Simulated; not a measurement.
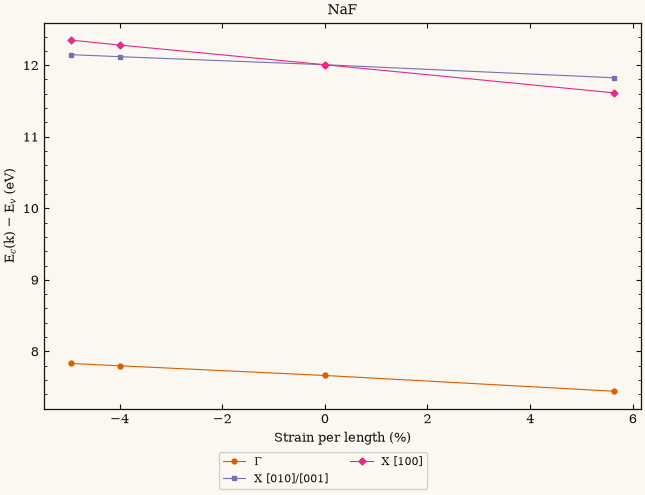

Lowest conduction level at each named k point, counted from the valence-band top at Γ.

System: zincblende NaF, space group F-43m (No. 216), 2 atoms in the primitive cell, relaxed with r2SCAN; unstrained, cubic a = 5.063 Å. The cell is strained along x with the other two lengths held; symmetry fixes the atoms. Points keep the names of the unstrained cell; those that the strain makes unlike carry their directions on the cubic axes x, y, z. HSE06, built-in PAW set, no spin polarisation, no spin-orbit coupling, 6×6×6 k mesh, 420 eV cutoff.

Q: How does the strain split the X points of the conduction band?

A: Unstrained, the X points are equivalent. At +5.64 % the lowest conduction level is 11.61 eV at X [100] and 11.82 eV at X [010]/[001] above the valence top, a splitting of 0.21 eV, or 37 meV for each 1 % of strain on average.

Q: Which of these conduction levels is lowest, and does that change?

A: The lowest is the one at Γ, over the whole range, so among these points the gap stays direct.

The values:
```
 strain  Γ (eV)  X [010]/[001] (eV)  X [100] (eV)
−4.95 %    7.83               12.15         12.35
   −4 %    7.80               12.12         12.28
    0 %    7.66               12.01         12.01
+5.64 %    7.44               11.82         11.61
```

The strain splits the threefold valence top at Γ, and levels count from its highest part. The PAW data sets were made with another functional. The usual form of NaF is rocksalt.

Cost: 4 timed runs behind this (HSE06 single point; inputs of 2 atoms) needed 12 to 37 s of wall time each, on 2 to 4 threads (processor not recorded). Launch command of the longest: `dft run input.yaml --threads 2 --pin off --max-ram 2211MiB --backend cpu --events-out ev --progress --plain --runs-dir out`. The program was a development build.
